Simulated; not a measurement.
System: YbTl$_{3}$.

Input

```
crystal:
  lattice:
    - [4.8918763652, 0.0, 0.0]
    - [0.0, 4.8918763652, 0.0]
    - [0.0, 0.0, 4.8918763652]
  atoms:
    - { symbol: Yb, position: [0.0, 0.0, 0.0] }
    - { symbol: Tl, position: [0.0, 0.5, 0.5] }
    - { symbol: Tl, position: [0.5, 0.0, 0.5] }
    - { symbol: Tl, position: [0.5, 0.5, 0.0] }
basis:
  ecutwfc: 420
kpoints:
  mp_grid: { grid: [8, 8, 8] }
hamiltonian:
  xc: pbe
scf:
  occupations: { method: gaussian, width: 0.1 }
output:
  forces: true
  stress: true
  eigenvalues: true
  write_density: true
  write_potential: true
  elf: true
  volumetric_format: npy
```

Launched as:

```sh
dft run input.yaml --threads 1 --pin off --max-ram 2560MiB --backend cpu --events-out ev --progress --plain --runs-dir out
```

Below, planes, directions and counts refer to the conventional cell (a = 4.89 Å, b = 4.89 Å, c = 4.89 Å, α = 90.00°, β = 90.00°, γ = 90.00°).

Space group Pm-3m; a generated structure, not necessarily the stable one; changed on purpose from its base cell (volume × 1.03); computed without spin polarisation; no Hubbard U on the f states and no spin–orbit coupling.

These are results of an electronic-structure code, DFT PBE, scalar-relativistic, plane waves, PAW, not measurements.

### What can the converged valence pseudo-density and electron localisation function tell about the bonding?

Yb–Tl (3.46 Å): ρ at the midpoint is about 0.1 e/Å³; the ELF is about 0.20 at the midpoint and 0.05 at its lowest between the atoms; no localised pair shows between them.
Tl–Tl (3.46 Å): ρ is about 0.12 e/Å³ halfway; the ELF is about 0.20 at the midpoint: no localised pair shows between them.

### Does the calculation make it a metal, or give it a gap?

It has no gap at the Fermi level in this calculation.

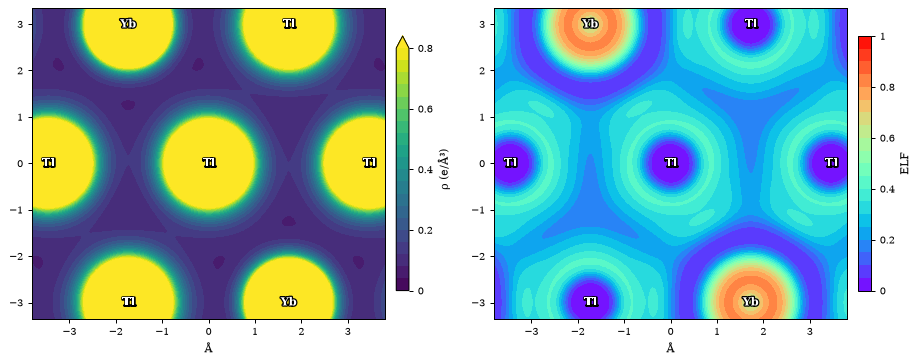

Computed valence pseudo-density and electron localisation function on the (111) plane of the conventional cell, in this order. 

Timing: the PBE single point behind this (4 atoms in its input) needed 13 s of wall time on one thread of Arm Neoverse V1, with a peak memory of 0.43 GiB. The host was shared, and the program was a development build.
